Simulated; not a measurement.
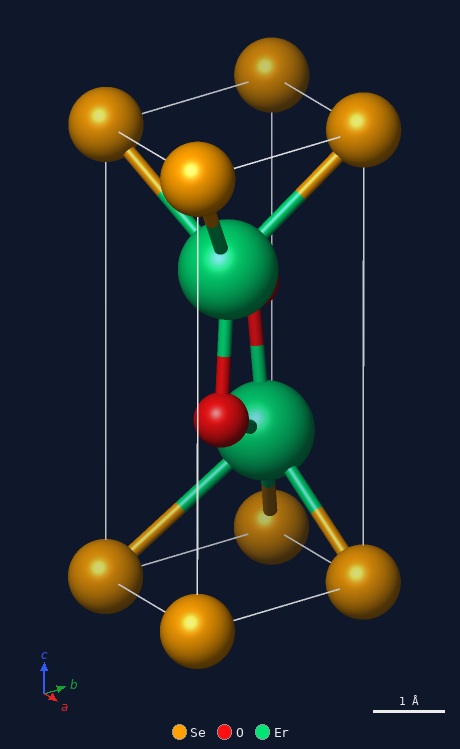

The crystal in a ball-and-stick representation, seen slightly off an axis. The parallelepiped is the unit cell.

Unit-cell dimensions: a = 3.71 Å, b = 3.73 Å, c = 6.56 Å, α = 89.28°, β = 89.87°, γ = 120.55°.

The bonds drawn are Er–O up to 2.61 Å, Er–Se up to 3.42 Å (cut-off distances).

The composition is Er2SeO2.

**Does the bonding give isolated units, chains, sheets or a framework?**

The bonds build a three-dimensional framework.

**What is the undistorted parent?**

It is a distorted form of a primitive hexagonal structure, space group P-3m1 (No. 164) within 0.60 Å: La₂O₂S type.

Where the cell comes from: a known structure type with the cell strained and the atoms shaken on purpose. No relaxation was applied. It was run through an electronic-structure code as a DFT input.

At this level of theory the cell isn't at rest (compressed, at 12 GPa), so its distances can differ from those at equilibrium, the more so the softer the solid.

Run time: the run behind this (5 atoms in its input) took 92 s of wall time on one thread (processor not recorded). The program was a development build.
